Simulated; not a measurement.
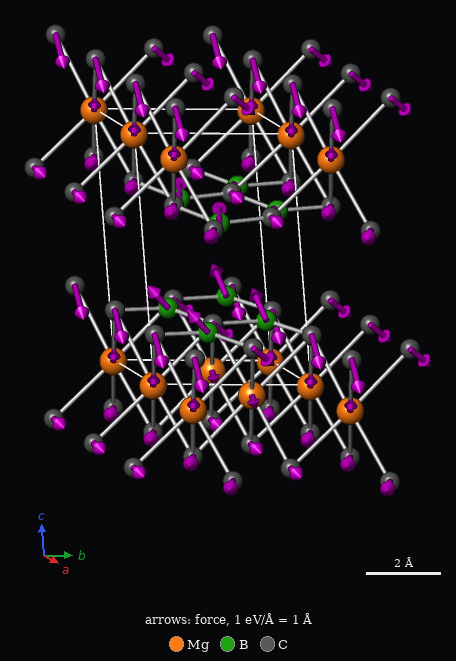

Starting geometry of crystalline MgB2C2 (built on the CaGa2As2-166 type type) with the computed forces as purple arrows. Style: ball-and-stick. Shown: the cell of the calculation, reduced to other axes, repeated 2 × 1 × 1 with one cell outlined, slightly off an axis. Lengths and directions refer to the drawn axes.

Case: shaken.

Computed with an electronic-structure code, DFT, PBEsol, plane waves, PAW. (plane-wave cutoff 420 eV; k-point mesh 4 × 8 × 8; occupations fermi dirac; smearing width 0.05 eV; no spin polarisation; cell and atoms relaxed; force threshold 0.01 eV/Å; at most 120 steps)

Question: What follows when this structure is relaxed?

Answer: It isn't relaxed: the largest force vector, on a B atom, is 1.70 eV/Å. The final displacements follow the starting forces only in part (cosine between the two patterns 0.73). The atom that moves furthest relative to the cell is a C atom (0.064 Å along [3 −2 −1]). By element the largest moves are C 0.064 Å, B 0.056 Å, Mg 0.053 Å. The drawn cell changes as follows: a 2.742 → 2.767 Å (+0.9 %), b 4.751 → 4.793 Å (+0.9 %), c 6.917 → 6.907 Å (−0.1 %), α 96.4° → 96.7°, β 101.0° → 101.5°, γ 90.9° → 90.0°; the volume changes by +1.5 %. Near-neighbour distances that change, for instance: B–C 1.540 → 1.603 Å, C–Mg 2.387 → 2.328 Å, C–Mg 2.272 → 2.328 Å, Mg–Mg 2.718 → 2.767 Å. Bond angles that change, for instance: C–B–C 114.0° → 119.3°, Mg–C–B 133.3° → 138.2°, C–Mg–C 175.8° → 180.0°. The space group (tolerance 0.01 Å) goes from P1 (No. 1) to R-3m (No. 166). Over 7 accepted moves (9 points after the start) the energy falls by 0.225 eV per cell of the calculation. Largest force component: 1.4 eV/Å at the start, 0.00017 eV/Å at the end. Pressure: 5.65 GPa at the start and 0.00 GPa at the end. The SCF was repeated twice at an unchanged geometry on a basis and grid sized afresh for the cell, which shifted the energy by 3.7 meV per cell of the calculation at most. Cost: 43 s on 2 threads of AMD EPYC 9R45 96-Core Processor (Zen 5) (shared host), peak memory 0.64 GiB.
